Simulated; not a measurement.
**Mg8O7: density, localisation and related maps**

The calculation's input:

```
crystal:
  lattice:
    - [-4.275172, 4.275081, 0.001177]
    - [0.0009, 4.274803, -4.274667]
    - [-4.275764, -0.00177, -4.275537]
  atoms:
    - { symbol: Mg, position: [0.0010498723, 0.9997291667, 0.498041063] }
    - { symbol: Mg, position: [0.0011322785, 0.5013607268, 0.4979618811] }
    - { symbol: Mg, position: [0.001033272, 0.9997299423, 0.9996872242] }
    - { symbol: Mg, position: [0.0001812218, 0.5005965048, 0.9988642089] }
    - { symbol: Mg, position: [0.5002447731, 0.0006138905, 0.4987053424] }
    - { symbol: Mg, position: [0.4993771824, 0.5014833981, 0.4978969905] }
    - { symbol: Mg, position: [0.4993960356, 0.9996541658, 0.9995784967] }
    - { symbol: Mg, position: [0.4992750085, 0.5014828482, 0.9997075034] }
    - { symbol: O, position: [0.2501163574, 0.7505865784, 0.7488595832] }
    - { symbol: O, position: [0.2501244409, 0.2506191521, 0.7488009577] }
    - { symbol: O, position: [0.2500900445, 0.7506617774, 0.2487962225] }
    - { symbol: O, position: [0.2501152524, 0.250584012, 0.2488134078] }
    - { symbol: O, position: [0.7500657981, 0.750602425, 0.7487882204] }
    - { symbol: O, position: [0.7500730798, 0.750614633, 0.2488017826] }
    - { symbol: O, position: [0.7499825186, 0.2507037489, 0.2488178522] }
basis:
  ecutwfc: 420
kpoints:
  mp_grid: { grid: [5, 5, 5] }
hamiltonian:
  xc: pbe
scf:
  occupations: { method: gaussian, width: 0.02 }
  n_extra_bands: 8
output:
  forces: true
  stress: true
  eigenvalues: true
  populations: true
  dos:
    method: { smearing: { sigma: 0.1, scheme: gaussian } }
    projected: true
    de: 0.02
  write_density: true
  write_potential: true
  elf: true
  volumetric_format: npy
```

Command:

```sh
dft run input.yaml --threads 4 --pin off --max-ram 9216MiB --backend cpu --events-out ev --progress --plain --runs-dir out
```

Below, planes, directions and counts refer to the conventional cell (a = 8.55 Å, b = 8.55 Å, c = 8.55 Å, α = 89.97°, β = 90.00°, γ = 89.98°).

Space group Fm-3m (the run itself found P1); a generated structure, not necessarily the stable one.

Theory: DFT PBE, scalar-relativistic, plane waves, PAW.

The density is the valence pseudo-density of a PAW calculation; it isn't the true density close to the nuclei.

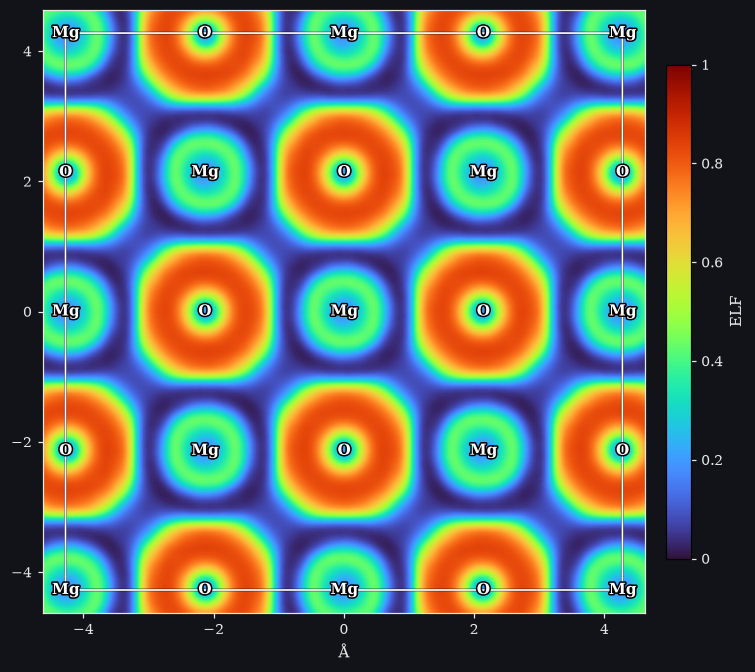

Figure 1. ELF on the (010) plane of the conventional cell.

**Interpret the plot.**

The section cuts through Mg and O sites. Mg–O (2.14 Å): the ELF peaks at about 0.85 in the valence shell of O, 0.6 Å from its nucleus, and is about 0.30 at the midpoint (a largely ionic contact).

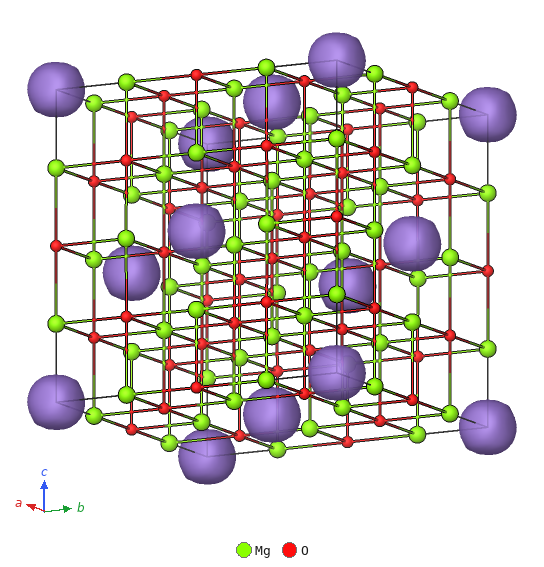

Figure 2. Isosurface of the electron localisation function at 0.9 (purple), seen at an oblique angle. Core shells and regions of very low density are left out. Sticks mark near contacts.

**Identify the bonds, lone pairs and shells in this picture.**

At this value the surface marks out four pockets between the atoms, centred on no nucleus (multi-centre or interstitial), counted in one cell of 60 atoms. Any copies at cell faces, edges or corners count once. Along the contacts the grid gives the following. Mg–O (2.13 Å): the ELF peaks at about 0.85 in the valence shell of O, 0.6 Å from its nucleus, and is about 0.35 at the midpoint: an ionic contact with no shared pair.

**Does the calculation give a band gap?**

It is gapped, with a Kohn–Sham gap of 2.4 eV on the k-point mesh, an upper bound to the gap of this method.

Run time: the PBE single point behind this (15 atoms in its input) took 19 s of wall time on 4 threads of Intel Xeon Platinum 8488C (Sapphire Rapids), with a peak memory of 0.88 GiB. The host was shared, so the time is rough. The program was a development build.
